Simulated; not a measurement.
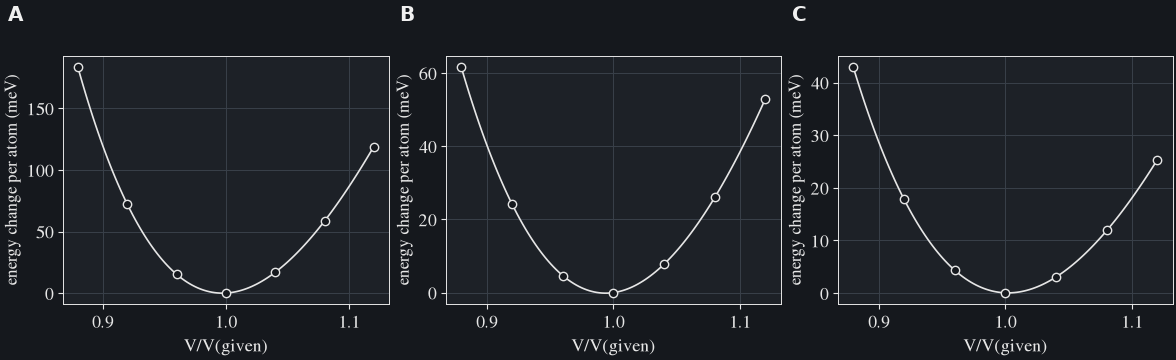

Each panel shows the energy change per atom against V/V(given) for one of these solids: Ga, Fd-3m (No. 227), 27.6 Å³/atom; Pt, Im-3m (No. 229), 16.9 Å³/atom; Y, P6_3/mmc (No. 194), 33.5 Å³/atom.

Calculation: plane-wave DFT, scalar-relativistic PAW made under PBE with cores redone for the functional, no dispersion; the given relaxed cell is scaled uniformly, energy at zero smearing counts from the unscaled cell, pressure at the given Fermi-Dirac smearing is positive in compression. Level: BLYP, no spin polarisation.

### Which panel belongs to which solid?

A is Pt (energy change per atom from 0 meV to 183 meV, V0 16.81 Å³/atom, B0 193 GPa); B is Y (energy change per atom from 0.00 meV to 61.58 meV, V0 33.29 Å³/atom, B0 37.9 GPa); C is Ga (energy change per atom from 0.00 meV to 42.88 meV, V0 27.67 Å³/atom, B0 26.1 GPa).

Time and hardware: 21 timed runs behind this (BLYP equation of state) took 0.46 to 3.5 s of wall time each (median 1.5 s), on 2 threads of various AMD EPYC, Arm Neoverse and Intel Xeon processors. The hosts were shared with other jobs. The program was a development build.
